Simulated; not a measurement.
## Geometry relaxation of Al3Ru2 (part 2 of 2)

The same run, continued: Al3Ru2 (Pm-3m, 5 atoms in the cell); DFT PBE, scalar-relativistic, plane waves, PAW, spin-polarised; cutoff 420 eV, 8×8×8 k-mesh, Gaussian smearing of 0.1 eV, collinear spins. The structure was made by a generator, so it may or may not be a known phase.

Geometry of the input (Å; fractional positions):
```
4.5268  0.0000  0.0000
0.0000  4.5268  0.0000
0.0000  0.0000  4.5268
Al 0.0000  0.5000  0.5000
Al 0.5000  0.0000  0.5000
Al 0.5000  0.5000  0.0000
Ru 0.0000  0.0000  0.0000
Ru 0.5000  0.5000  0.5000
```

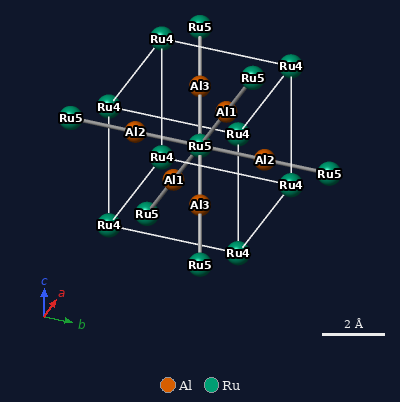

Fig. 1: The geometry at step 1 of the log (ball-and-stick view of the cell of the calculation, seen at an oblique angle; bonded neighbours outside the cell are drawn too; atoms are numbered from 1 in the order of the input).

### The program's output, continued
```
SCF iter   1: F=—  HF=-13367.261797 eV  |F-HF|=—  |Δ(HF+E_count)|=         —  Δρ=3.11e-4 (↑3.11e-4 ↓1.59e-4)  dr2=2.44e-4  dr2_m=2.86e-5  M=0.733 μB ∫|m|=0.843 μB  β_m=0.65  ethr=6.60e-7  ⟨swp⟩=2.4  Hψ=9209  notcnv=0
preconditioner: auto → Kerker (q_TF=auto, 2.088 Å⁻¹)  [metal: Δε(μ)=0.003 eV  Ē_g=5.496 eV  σ=0.100 eV  W_gap=0.01  n_scr=18 (ndim 8)  ℏωp=19.2 eV  f_vac=0.000  D(μ)=4.03/eV (n_scr^D=32)]
spin=Collinear: Kerker preconditioning applied to the charge; magnetization (m = ρ↑ − ρ↓) channel mixes plain (no charge-response kernel on spin).
SCF iter   2: F=—  HF=-13367.261765 eV  |F-HF|=—  |Δ(HF+E_count)|=   3.14e-5  Δρ=1.69e-4 (↑1.52e-4 ↓1.69e-4)  dr2=7.11e-5  dr2_m=7.64e-6  M=0.734 μB ∫|m|=0.845 μB  β_m=0.43  ethr=5.96e-7  ⟨swp⟩=2.1  Hψ=2690  notcnv=0
SCF iter   3: F=—  HF=-13367.261757 eV  |F-HF|=—  |Δ(HF+E_count)|=   8.70e-6  Δρ=1.03e-4 (↑1.03e-4 ↓8.73e-5)  dr2=9.62e-6  dr2_m=6.85e-6  M=0.735 μB ∫|m|=0.846 μB  β_m=0.55  ethr=1.73e-7  ⟨swp⟩=2.3  Hψ=2800  notcnv=0
SCF iter   4: F=—  HF=-13367.261755 eV  |F-HF|=—  |Δ(HF+E_count)|=   1.53e-6  Δρ=5.43e-5 (↑5.06e-5 ↓5.43e-5)  dr2=7.13e-7  dr2_m=2.18e-6  M=0.736 μB ∫|m|=0.848 μB  β_m=0.70  ethr=2.35e-8  ⟨swp⟩=2.1  Hψ=2724  notcnv=0
SCF iter   5: F=—  HF=-13367.261757 eV  |F-HF|=—  |Δ(HF+E_count)|=   2.13e-6  Δρ=3.02e-5 (↑1.58e-5 ↓3.02e-5)  dr2=9.81e-7  dr2_m=4.17e-7  M=0.737 μB ∫|m|=0.849 μB  β_m=0.85  ethr=1.74e-9  ⟨swp⟩=2.0  Hψ=3023  notcnv=0
SCF iter   6: F=—  HF=-13367.261758 eV  |F-HF|=—  |Δ(HF+E_count)|=   6.46e-7  Δρ=8.12e-6 (↑8.12e-6 ↓4.37e-6)  dr2=4.31e-8  dr2_m=2.48e-8  M=0.738 μB ∫|m|=0.851 μB  β_m=0.89  ethr=1.74e-9  ⟨swp⟩=2.0  Hψ=3153  notcnv=0
SCF iter   7: F=—  HF=-13367.261758 eV  |F-HF|=—  |Δ(HF+E_count)|=   3.25e-9  Δρ=3.20e-6 (↑2.91e-6 ↓3.20e-6)  dr2=6.98e-8  dr2_m=9.10e-11  M=0.738 μB ∫|m|=0.851 μB  β_m=0.94  ethr=1.05e-10  ⟨swp⟩=2.1  Hψ=2997  notcnv=0
SCF iter   8: F=—  HF=-13367.261758 eV  |F-HF|=—  |Δ(HF+E_count)|=   2.08e-7  Δρ=8.49e-6 (↑6.27e-6 ↓8.49e-6)  dr2=5.08e-7  dr2_m=1.17e-9  M=0.738 μB ∫|m|=0.851 μB  β_m=0.97  ethr=1.05e-10  ⟨swp⟩=2.0  Hψ=3125  notcnv=0
SCF iter   9: F=-13367.261758 eV  HF=-13367.261758 eV  |F-HF|=2.18e-10  |Δ(HF+E_count)|=   4.29e-8  Δρ=1.96e-7 (↑1.51e-7 ↓1.96e-7)  dr2=2.41e-10  dr2_m=1.62e-12  M=0.738 μB ∫|m|=0.851 μB  ethr=1.05e-10  ⟨swp⟩=5.0  Hψ=9711  notcnv=0
SCF 2 converged in 9 iterations: F = -13367.261758 eV  dr2 = 2.41e-10
relax step   2: F+E_penalty+E_count = -13367.26175795 eV  Δ(F+E_penalty+E_count) = -4.454e-4 eV  max|allowed force component| = 7.080e-30 eV/Å  Δτ_max = 0.0000 Å  P = +0.091 GPa  Ω = 93.106 Å³  energy of the carried Pulay correction = -1.078e-4 eV  (9 SCF iters, dr2 threshold 4.63e-7 eV, accepted)
Crystal: 5 atoms, lattice volume = 93.197 Å³
iter 1 solved again at ethr=4.63e-8 eV; its pass at ethr=3.10e-3 eV (dr2=1.90e-5 eV) is discarded
SCF iter   1: F=—  HF=-13367.261758 eV  |F-HF|=—  |Δ(HF+E_count)|=         —  Δρ=8.35e-5 (↑8.35e-5 ↓4.29e-5)  dr2=1.74e-5  dr2_m=2.10e-6  M=0.740 μB ∫|m|=0.853 μB  β_m=0.65  ethr=4.63e-8  ⟨swp⟩=2.4  Hψ=9214  notcnv=0
preconditioner: auto → Kerker (q_TF=auto, 2.087 Å⁻¹)  [metal: Δε(μ)=0.003 eV  Ē_g=5.490 eV  σ=0.100 eV  W_gap=0.02  n_scr=18 (ndim 8)  ℏωp=19.2 eV  f_vac=0.000  D(μ)=4.03/eV (n_scr^D=32)]
spin=Collinear: Kerker preconditioning applied to the charge; magnetization (m = ρ↑ − ρ↓) channel mixes plain (no charge-response kernel on spin).
SCF iter   2: F=—  HF=-13367.261756 eV  |F-HF|=—  |Δ(HF+E_count)|=   2.26e-6  Δρ=4.52e-5 (↑4.05e-5 ↓4.52e-5)  dr2=5.07e-6  dr2_m=5.53e-7  M=0.740 μB ∫|m|=0.853 μB  β_m=0.43  ethr=4.23e-8  ⟨swp⟩=2.1  Hψ=2698  notcnv=0
SCF iter   3: F=—  HF=-13367.261755 eV  |F-HF|=—  |Δ(HF+E_count)|=   6.14e-7  Δρ=2.77e-5 (↑2.77e-5 ↓2.34e-5)  dr2=6.97e-7  dr2_m=4.94e-7  M=0.740 μB ∫|m|=0.854 μB  β_m=0.55  ethr=1.24e-8  ⟨swp⟩=2.3  Hψ=2801  notcnv=0
SCF iter   4: F=—  HF=-13367.261755 eV  |F-HF|=—  |Δ(HF+E_count)|=   1.12e-7  Δρ=1.45e-5 (↑1.35e-5 ↓1.45e-5)  dr2=5.11e-8  dr2_m=1.56e-7  M=0.741 μB ∫|m|=0.854 μB  β_m=0.70  ethr=1.70e-9  ⟨swp⟩=2.2  Hψ=2724  notcnv=0
SCF iter   5: F=—  HF=-13367.261755 eV  |F-HF|=—  |Δ(HF+E_count)|=   1.50e-7  Δρ=8.09e-6 (↑4.27e-6 ↓8.09e-6)  dr2=6.98e-8  dr2_m=3.02e-8  M=0.741 μB ∫|m|=0.855 μB  β_m=0.85  ethr=1.25e-10  ⟨swp⟩=2.0  Hψ=3024  notcnv=0
SCF iter   6: F=—  HF=-13367.261755 eV  |F-HF|=—  |Δ(HF+E_count)|=   4.74e-8  Δρ=2.19e-6 (↑2.19e-6 ↓1.10e-6)  dr2=3.40e-9  dr2_m=1.66e-9  M=0.741 μB ∫|m|=0.855 μB  β_m=0.88  ethr=1.25e-10  ⟨swp⟩=2.0  Hψ=3151  notcnv=0
SCF iter   7: F=—  HF=-13367.261755 eV  |F-HF|=—  |Δ(HF+E_count)|=   1.37e-9  Δρ=8.34e-7 (↑7.77e-7 ↓8.34e-7)  dr2=4.78e-9  dr2_m=6.06e-12  M=0.741 μB ∫|m|=0.855 μB  β_m=0.94  ethr=8.30e-12  ⟨swp⟩=2.2  Hψ=3015  notcnv=0
SCF iter   8: F=—  HF=-13367.261755 eV  |F-HF|=—  |Δ(HF+E_count)|=   1.03e-8  Δρ=3.19e-7 (↑3.00e-7 ↓3.19e-7)  dr2=7.98e-10  dr2_m=2.64e-12  M=0.741 μB ∫|m|=0.855 μB  β_m=0.97  ethr=8.30e-12  ⟨swp⟩=2.0  Hψ=3006  notcnv=0
SCF iter   9: F=-13367.261755 eV  HF=-13367.261755 eV  |F-HF|=6.18e-11  |Δ(HF+E_count)|=   1.23e-9  Δρ=1.01e-7 (↑6.99e-8 ↓1.01e-7)  dr2=6.85e-11  dr2_m=2.70e-13  M=0.741 μB ∫|m|=0.855 μB  ethr=1.95e-12  ⟨swp⟩=4.0  Hψ=9274  notcnv=0
SCF 3 converged in 9 iterations: F = -13367.261755 eV  dr2 = 6.85e-11
relax step   3: F+E_penalty+E_count = -13367.26175522 eV  Δ(F+E_penalty+E_count) = +2.739e-6 eV  max|allowed force component| = 2.352e-29 eV/Å  Δτ_max = 0.0000 Å  P = +0.001 GPa  Ω = 93.197 Å³  energy of the carried Pulay correction = -1.367e-4 eV  (9 SCF iters, dr2 threshold 2.06e-8 eV, accepted)
Initial wavefunctions: pseudopotential atomic-orbital guess (no wavefunctions were taken with the density)
iter 1 solved again at ethr=6.52e-8 eV; its pass at ethr=3.10e-3 eV (dr2=2.67e-5 eV) is discarded
SCF iter   1: F=—  HF=-13367.261855 eV  |F-HF|=—  |Δ(HF+E_count)|=         —  Δρ=3.95e-6 (↑3.28e-6 ↓3.95e-6)  dr2=6.52e-9  dr2_m=7.35e-10  M=0.741 μB ∫|m|=0.855 μB  β_m=0.65  ethr=6.52e-8  ⟨swp⟩=3.0  Hψ=14048  notcnv=0
preconditioner: auto → Kerker (q_TF=auto, 2.087 Å⁻¹)  [metal: Δε(μ)=0.003 eV  Ē_g=5.491 eV  σ=0.100 eV  W_gap=0.02  n_scr=18 (ndim 8)  ℏωp=19.2 eV  f_vac=0.000  D(μ)=4.03/eV (n_scr^D=32)]
spin=Collinear: Kerker preconditioning applied to the charge; magnetization (m = ρ↑ − ρ↓) channel mixes plain (no charge-response kernel on spin).
SCF iter   2: F=—  HF=-13367.261856 eV  |F-HF|=—  |Δ(HF+E_count)|=   8.23e-7  Δρ=1.46e-6 (↑1.29e-6 ↓1.46e-6)  dr2=1.78e-9  dr2_m=1.06e-10  M=0.741 μB ∫|m|=0.855 μB  β_m=0.55  ethr=1.59e-11  ⟨swp⟩=2.3  Hψ=3395  notcnv=0
SCF iter   3: F=—  HF=-13367.261856 eV  |F-HF|=—  |Δ(HF+E_count)|=   8.50e-9  Δρ=7.18e-7 (↑6.36e-7 ↓7.18e-7)  dr2=5.84e-10  dr2_m=2.88e-11  M=0.741 μB ∫|m|=0.855 μB  β_m=0.58  ethr=4.34e-12  ⟨swp⟩=2.3  Hψ=2561  notcnv=0
SCF iter   4: F=—  HF=-13367.261856 eV  |F-HF|=—  |Δ(HF+E_count)|=   3.81e-9  Δρ=1.51e-7 (↑1.51e-7 ↓1.44e-7)  dr2=4.21e-11  dr2_m=1.76e-12  M=0.741 μB ∫|m|=0.855 μB  β_m=0.63  ethr=1.42e-12  ⟨swp⟩=2.4  Hψ=2945  notcnv=0
SCF iter   5: F=-13367.261856 eV  HF=-13367.261856 eV  |F-HF|=3.64e-12  |Δ(HF+E_count)|=  9.09e-11  Δρ=3.86e-8 (↑3.86e-8 ↓3.69e-8)  dr2=7.46e-12  dr2_m=2.63e-13  M=0.741 μB ∫|m|=0.855 μB  ethr=1.00e-12  ⟨swp⟩=4.4  Hψ=7999  notcnv=0
SCF 4 converged in 5 iterations: F = -13367.261856 eV  dr2 = 7.46e-12
relax step   4: F+E_penalty+E_count = -13367.26185552 eV  Δ(F+E_penalty+E_count) = -1.003e-4 eV  max|allowed force component| = 6.469e-30 eV/Å  Δτ_max = 0.0000 Å  P = +0.002 GPa  Ω = 93.197 Å³  stress off target by 1.84e-3 GPa  SCF on the basis re-selected at this cell (its energy is not comparable with the rows above)  (5 SCF iters)
basis re-selected at this cell: Δ(F+E_penalty+E_count) = -1.003e-4 eV, ΔP = +0.001 GPa vs the last step (what re-selecting the basis moved, of the pressure what is left beyond the Pulay correction that the steps carried, after the strain that the cell walked since its last selection, with what the two solves' SCF thresholds leave and, on support functions, any second-order correction that the steps lacked; it is no measure of the basis error at this ecutwfc). This SCF's stress stands 1.84e-3 GPa from its target on what of the cell is left free (relax.cell.stress_tol is 5.00e-2 GPa) and its largest allowed force component is 6.47e-30 eV/Å (relax.f_tol is 1.00e-2 eV/Å): within both
SCF converged after 5 iterations
Magnetization: 0.7412 μB (20.8706 up, 20.1294 down)
Absolute magnetization: 0.8555 μB (∫|ρ↑−ρ↓|, with the PAW one-centre terms)
Spin contamination: 0.0213 ħ² per cell (⟨S²⟩ above its minimum at these occupations)
Per-site moments (μB) at R_I (Å): [(-0.0024435072405136595, 0.9351073004775131), (-0.002443507240513996, 0.9351073004775131), (-0.0024435072405135, 0.9351073004775131), (0.7042220605895352, 1.322441426609392), (0.035323568161298086, 0.9351073004775131)]
Free energy (F): -13367.261856 eV
Harris-Foulkes:  -13367.261856 eV  (|F-HF|=3.64e-12)
Internal energy: -13367.241693 eV  (E = F + TS)
E sigma→0 (E₀):  -13367.251774 eV
Entropy (-TS):   -0.020163 eV (-4.033 meV/atom)
Fermi energy:    10.017277 eV
--- Per-component energies (eV) ---
  E_band       = -450.418807
  E_kinetic    = 1105.161764
  E_local      = -4605.398143  (includes V_loc(G=0)·N_el)
  E_nonlocal   = 726.877934
  E_hartree    = 1673.020484
  E_xc         = -497.674688
  E_vxc        = -561.473159  (∫ρ·V_xc dr)
  E_paw        = -8328.406724  (= ΣΔE_a)
  E_vpaw       = -461.627780  (= ΣTr[D̂ρ^β])
  E_aug_tail   = -0.000352  (compensation charges beyond the density's cutoff)
  E_ewald      = -3440.821967
  E_smearing   = -0.020163  (= −TS)
  E_closure    = 0.000000  (closes the sum)
  Σ components = -13367.261856   (vs F -13367.261856, Δ=0.00e0)
--- Forces (eV/Å), atoms counted from 1 ---
  atom   1  Al     0.00000000    -0.00000000    -0.00000000
  atom   2  Al     0.00000000     0.00000000     0.00000000
  atom   3  Al    -0.00000000    -0.00000000     0.00000000
  atom   4  Ru     0.00000000    -0.00000000     0.00000000
  atom   5  Ru     0.00000000    -0.00000000    -0.00000000
  max |Σ_I F_I| component: 9.73e-30 eV/Å
--- Stress (GPa, compression-positive) ---
        0.001844       0.000000      -0.000000
        0.000000       0.001844       0.000000
       -0.000000       0.000000       0.001844
  P = ⅓ Tr σ = 0.0018 GPa (0.018 kbar)
--- Band table (eV; the first three rows and the last of 70) ---
  k-point 0 ↑: bands = ["-62.0026", "-61.7403", "-32.1803", "-32.1803", "-32.1803", "-31.7941", "-31.7941", "-31.7941", "1.3934", "5.0514", "5.0514", "7.4609", "7.4609", "7.4609", "8.6336", "8.6336", "8.6336", "8.7105", "8.7105", "9.2574", "9.2574", "9.2574", "11.2735", "13.5658", "13.5658", "14.2324", "14.2324"]
  k-point 1 ↑: bands = ["-62.0025", "-61.7403", "-32.1815", "-32.1803", "-32.1803", "-31.7942", "-31.7941", "-31.7941", "1.5103", "5.0286", "5.0936", "7.3863", "7.3863", "7.4883", "7.9424", "8.4218", "8.4218", "8.6334", "8.9392", "9.2237", "9.6331", "9.6331", "11.7065", "13.5465", "13.8760", "14.1235", "14.3444"]
  k-point 2 ↑: bands = ["-62.0023", "-61.7403", "-32.1843", "-32.1803", "-32.1803", "-31.7946", "-31.7941", "-31.7941", "1.8481", "4.8380", "5.2032", "7.1574", "7.2243", "7.2243", "7.5594", "8.1733", "8.1733", "8.4386", "9.1255", "9.1373", "10.3221", "10.3221", "12.0959", "13.4905", "13.9262", "14.3023", "14.3534"]
  k-point 34 ↓: bands = ["-61.9740", "-61.2707", "-32.1595", "-32.1595", "-32.1595", "-31.2947", "-31.2947", "-31.2947", "5.7017", "5.7017", "5.7017", "5.9592", "5.9592", "5.9592", "6.2889", "6.9269", "6.9269", "9.8086", "9.8086", "9.9786", "10.8164", "10.8164", "10.8164", "11.1518", "11.1518", "11.1518", "18.4729"]
--- Relaxed structure (3 steps of the walk, 3 accepted, 1 SCFs on fresh bases) ---
  F+E_penalty+E_count = -13367.26185552 eV   max|allowed force component| = 6.469e-30 eV/Å   (the final SCF, on the basis selected at the relaxed cell)
  cell:  # Å, volume = 93.1971 Å³
    - [4.533853578072791, -1.1209514129441334e-34, 8.024708101613482e-36]
    - [-1.1209514129441334e-34, 4.533853578072791, 0.0]
    - [8.024708101613482e-36, 0.0, 4.533853578072791]
  atoms:
    - { symbol: Al, position: [-2.1050815429273773e-37, 0.5, 0.5] }
    - { symbol: Al, position: [0.5, 1.7727002465250407e-37, 0.5] }
    - { symbol: Al, position: [0.5, 0.5, 1.1079376545389016e-38] }
    - { symbol: Ru, position: [3.4346067294365634e-37, -4.736433470877068e-37, -2.7698441394709986e-39] }
    - { symbol: Ru, position: [0.5, 0.5, 0.5] }
--- Löwdin populations: 5 sites ---
  site symbol       q [e]    m [muB]
     0     Al      2.7834    -0.0200
     1     Al      2.7834    -0.0200
     2     Al      2.7834    -0.0200
     3     Ru     15.8807     0.7489
     4     Ru     16.5615     0.0543
  spilling = 0.005066 (of n_electrons = 41.000000)
```

### Trajectory as extended XYZ (Å, eV, eV/Å), 4 frames, from step=1 to step=4
```
5
Lattice="4.5268 0.0000 0.0000 0.0000 4.5268 0.0000 0.0000 0.0000 4.5268" Properties=species:S:1:pos:R:3:forces:R:3 step=1 energy=-13367.26131 pressure_GPa=0.43
Al    0.0000    2.2634    2.2634    0.0000   0.0000   0.0000
Al    2.2634    0.0000    2.2634    0.0000   0.0000   0.0000
Al    2.2634    2.2634    0.0000    0.0000   0.0000   0.0000
Ru    0.0000    0.0000    0.0000    0.0000   0.0000   0.0000
Ru    2.2634    2.2634    2.2634    0.0000   0.0000   0.0000
5
Lattice="4.5324 0.0000 0.0000 0.0000 4.5324 0.0000 0.0000 0.0000 4.5324" Properties=species:S:1:pos:R:3:forces:R:3 step=2 energy=-13367.26176 pressure_GPa=0.09
Al    0.0000    2.2662    2.2662    0.0000   0.0000   0.0000
Al    2.2662    0.0000    2.2662    0.0000   0.0000   0.0000
Al    2.2662    2.2662    0.0000    0.0000   0.0000   0.0000
Ru    0.0000    0.0000    0.0000    0.0000   0.0000   0.0000
Ru    2.2662    2.2662    2.2662    0.0000   0.0000   0.0000
5
Lattice="4.5339 0.0000 0.0000 0.0000 4.5339 0.0000 0.0000 0.0000 4.5339" Properties=species:S:1:pos:R:3:forces:R:3 step=3 energy=-13367.26175 pressure_GPa=0.00
Al    0.0000    2.2669    2.2669    0.0000   0.0000   0.0000
Al    2.2669    0.0000    2.2669    0.0000   0.0000   0.0000
Al    2.2669    2.2669    0.0000    0.0000   0.0000   0.0000
Ru    0.0000    0.0000    0.0000    0.0000   0.0000   0.0000
Ru    2.2669    2.2669    2.2669    0.0000   0.0000   0.0000
5
Lattice="4.5339 0.0000 0.0000 0.0000 4.5339 0.0000 0.0000 0.0000 4.5339" Properties=species:S:1:pos:R:3:forces:R:3 step=4 energy=-13367.26186 pressure_GPa=0.00
Al    0.0000    2.2669    2.2669    0.0000   0.0000   0.0000
Al    2.2669    0.0000    2.2669    0.0000   0.0000   0.0000
Al    2.2669    2.2669    0.0000    0.0000   0.0000   0.0000
Ru    0.0000    0.0000    0.0000    0.0000   0.0000   0.0000
Ru    2.2669    2.2669    2.2669    0.0000   0.0000   0.0000
```

### Results in brief

- outcome: converged
- space group (tolerance 0.01 Å): Pm-3m (221)
- electrons treated: 41
- free energy: −13367.2619 eV
- Fermi energy: 10.017 eV
- gap on the k-point mesh: none (metallic)
- net moment of the cell: 0.74 μB
- integrated absolute moment: 0.86 μB
- pressure: 0.00 GPa
- final volume: 93.20 Å³
- largest force (length of the vector) at the end: under 0.001 eV/Å
- final cell: a = 4.534 Å, b = 4.534 Å, c = 4.534 Å, α = 90.00°, β = 90.00°, γ = 90.00°
- hardware: 1 thread of Intel Xeon @ 2.70GHz, 189 GiB of memory available, shared host
- wall time: 52 s
- peak memory: 0.49 GiB
